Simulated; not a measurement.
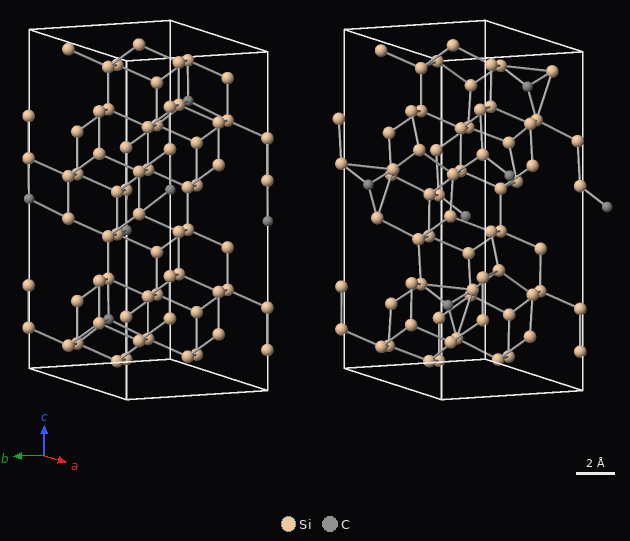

Two geometries of a defect cell of composition Si16C, drawn at one scale. One is the start of a relaxation, the other its converged end. The picture is a ball-and-stick view of the larger cell on standard axes (3 times the calculation's cell) (origin shifted), seen from a free direction.

Level of theory: DFT PBE, scalar-relativistic, plane waves, PAW. Set-up: plane-wave cutoff 420 eV; k-point mesh 2 × 2 × 2; occupations gaussian; smearing width 0.02 eV; collinear spin; atoms relaxed in a fixed cell; force threshold 0.03 eV/Å; at most 60 steps.

Which one is relaxed?

The right one is the relaxed one. It is an interstitial C in diamond Si. The run was meant to prepare an end point of a later path (interstitial hop) calculation, from a guessed geometry; whether the relaxed structure still is that end point isn't judged here. The atom that moves furthest is the C atom (1.52 Å along [1 −3 1]). Largest moves by element: C 1.52 Å, Si 0.63 Å. The cell stays as it was. Among the contacts that change: C–Si 2.413 → 3.921 Å, C–Si 2.373 → 3.515 Å, C–Si 2.647 → 1.770 Å, C–Si 2.369 → 1.834 Å. New near contacts form, among them: C–Si (2.65 → 1.77 Å). Bond angles that change, for instance: Si–Si–C 179.2° → 131.9°, Si–Si–C 71.3° → 110.7°, Si–Si–Si 109.5° → 136.6°. Over 16 accepted moves (17 points after the start) the energy falls by 1.580 eV per cell of the calculation. Largest force component: 0.54 eV/Å at the start, 0.017 eV/Å at the end. The line search rejected the trial step at point 16 of the run, counted from 0. The program noted that the starting moments weren't kept. The run may lie on a higher electronic state than the lowest, so the end point isn't shown to be the ground-state structure.

Limits of the set-up: the k-point mesh may be coarse for a cell with partly filled bands; the periodic images lie only 7.7 Å apart, so the values are limited by the cell's size.

Time and hardware: the PBE relaxation behind this (17 atoms in its input) took 1.9 min of wall time on 2 threads of Intel Xeon Platinum 8488C (Sapphire Rapids), with a peak memory of 0.81 GiB. Command: `dft run input.yaml --threads 2 --pin off --max-ram 5120MiB --backend cpu --events-out ev --progress --plain --runs-dir out`. The host was shared, and the program was a development build.
